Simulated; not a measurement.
This input was run:

```
crystal:
  lattice:
    - [0.0, 2.3733177188, 2.3733177188]
    - [2.3733177188, 0.0, 2.3733177188]
    - [2.3733177188, 2.3733177188, 0.0]
  atoms:
    - { symbol: Fe, position: [0.0, 0.0, 0.0], spin: 3.69 }
    - { symbol: O, position: [0.25, 0.25, 0.25] }
basis:
  ecutwfc: 420
  ecutrho_ratio: 4
kpoints:
  mp_grid: { grid: [6, 6, 6] }
hamiltonian:
  xc: pbe
  hubbard: { sites: [{ species: Fe, l: d, u_eff: 4.0 }] }
scf:
  occupations: { method: gaussian, width: 0.05 }
output:
  forces: true
  stress: true
  eigenvalues: true
  populations: true
  hubbard: { sites: [{ species: Fe, l: d }] }
magnetization:
  spin_polarized: true
```

Run as:
```bash
dft run input.yaml --threads 2 --pin off --max-ram 2662MiB --backend cpu --events-out ev --progress --plain --runs-dir out
```

How will the Fe d shell be filled?

Counting eigenvalues over 0.6 as filled, Fe has 6 filled d states (d⁶), 5 up and 1 down, high spin; the eigenvalues sum to 6.2. The small eigenvalues come from mixing with neighbours' orbitals.

The structure was built from a prototype or by substitution, so it need not be a known phase. The k mesh is coarse for this system. Open shells can settle in several states, and this one need not be the lowest.

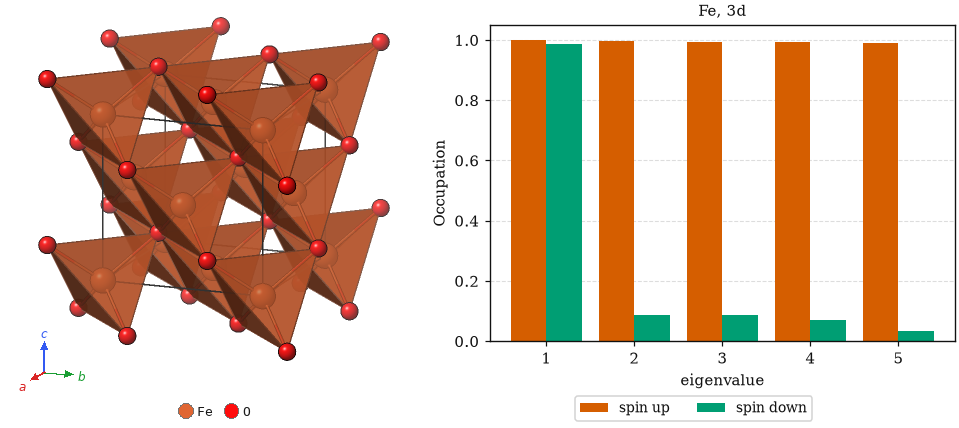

Eigenvalues of the local occupation matrix of the d shell (Löwdin-orthogonalised atomic projectors). The structure is drawn too.

Time and hardware: the PBE+U single point behind this (2 atoms in its input) took 46 s on 2 threads of Arm Neoverse V1, with a peak memory of 0.54 GiB. The host was shared, and the program was a development build.
